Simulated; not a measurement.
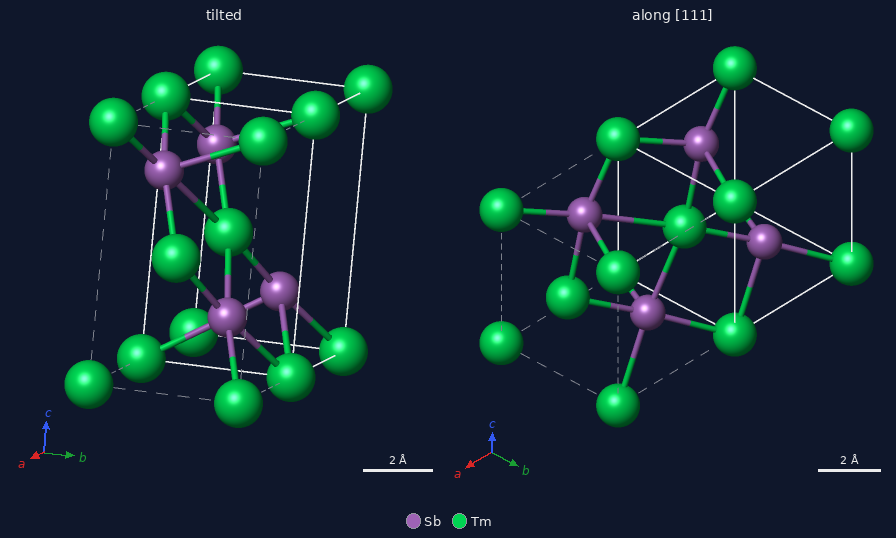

Ball-and-stick representation of a periodic structure, projected slightly off an axis and along [111]. Shown are 2×1×1 repeats of the unit cell, one of them outlined in solid lines. Cell: a = 4.425 Å, b = 4.470 Å, c = 7.701 Å, α = 91.06°, β = 105.68°, γ = 118.79°.

Characterise what is shown.

Chemical formula TmSb. The cell has no symmetry but its translations (space group P1). It is a distorted form of a face-centred cubic structure, space group Fm-3m (No. 225) within 0.60 Å: rock salt (NaCl type). There are 4 atoms in the cell: 2 Tm, 2 Sb. The neighbours of Sb are six Tm in a distorted octahedral arrangement at about 2.9 to 3.6 Å. Tm is linked to six Sb in a distorted octahedral arrangement at about 2.9 to 3.6 Å. The bonds build a three-dimensional framework.

The structure is a known structure type with the cell strained and the atoms shaken on purpose; no relaxation was done. A calculation with the program used it as input.

Cost: the run behind this (4 atoms in its input) took 14 min of wall time on 2 threads (processor not recorded). The program was a development build.
